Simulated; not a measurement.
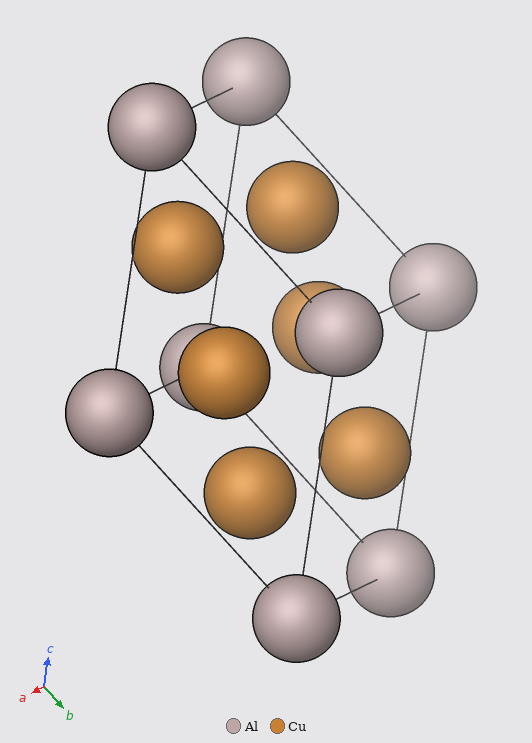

View slightly off an axis, drawn as a spheres-only model. Lines trace the edges of the simulation cell.

The program read this input:
```yaml
crystal:
  lattice:
    - [4.1142099847, 2.3753402255, 0.8651720458]
    - [-4.1142099847, 2.3753402255, 0.8651720458]
    - [0.0, -4.750680501, 0.8651719085]
  atoms:
    - { symbol: Al, position: [0.0, 0.0, 0.0] }
    - { symbol: Cu, position: [0.5, 0.5, 0.0] }
    - { symbol: Cu, position: [0.0, 0.5, 0.5] }
    - { symbol: Cu, position: [0.5, 0.0, 0.5] }
basis:
  ecutwfc: 420
kpoints:
  mp_grid: { grid: [18, 18, 18] }
  band_path:
    path:
      - [[0.0, 0.0, 0.0], [0.5, 0.0, 0.0], [0.5, -0.5, 0.5], [0.18877734, -0.81122266, 0.18877734]]
      - [[0.18877734, 0.18877734, 0.18877734], [0.0, 0.0, 0.0], [0.5, -0.5, 0.0]]
    npoints: 14
hamiltonian:
  xc: pbe
scf:
  occupations: { method: gaussian, width: 0.1 }
  n_extra_bands: 10
output:
  forces: true
  stress: true
  eigenvalues: true
  populations: true
  dos: { projected: true, de: 0.02, nscf_kmesh: { grid: [22, 22, 22] } }
  bader: true
  write_density: true
  write_potential: true
  elf: true
  volumetric_format: npy
```
Run as:
```sh
dft run input.yaml --threads 1 --pin off --max-ram 3072MiB --backend cpu --events-out ev --progress --plain --runs-dir out
```

Results below were computed with DFT PBE, scalar-relativistic, plane waves, PAW; the settings were plane waves up to 420 eV, 18×18×18 k-mesh, Gaussian smearing of 0.1 eV, no spin polarisation.

What does a Bader analysis give?

Answer. Al +1.07 e; Cu -0.36 e.

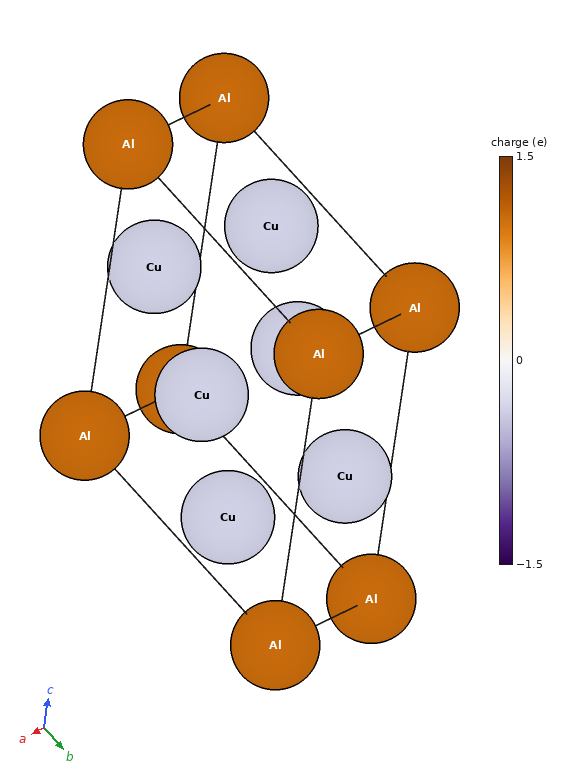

The atoms coloured by those charges.

Origin of the cell: a structure type filled with these elements by a generator (whether the compound takes this form wasn't checked). Earlier steps of the study may have refined or changed the cell and positions. It went into a calculation with the program.

Time and hardware: the PBE single point behind this (4 atoms in its input) took 3.4 min (wall time) on one thread of Arm Neoverse V1, with a peak memory of 1.4 GiB. The host was shared, so the time is rough. The program was a development build.
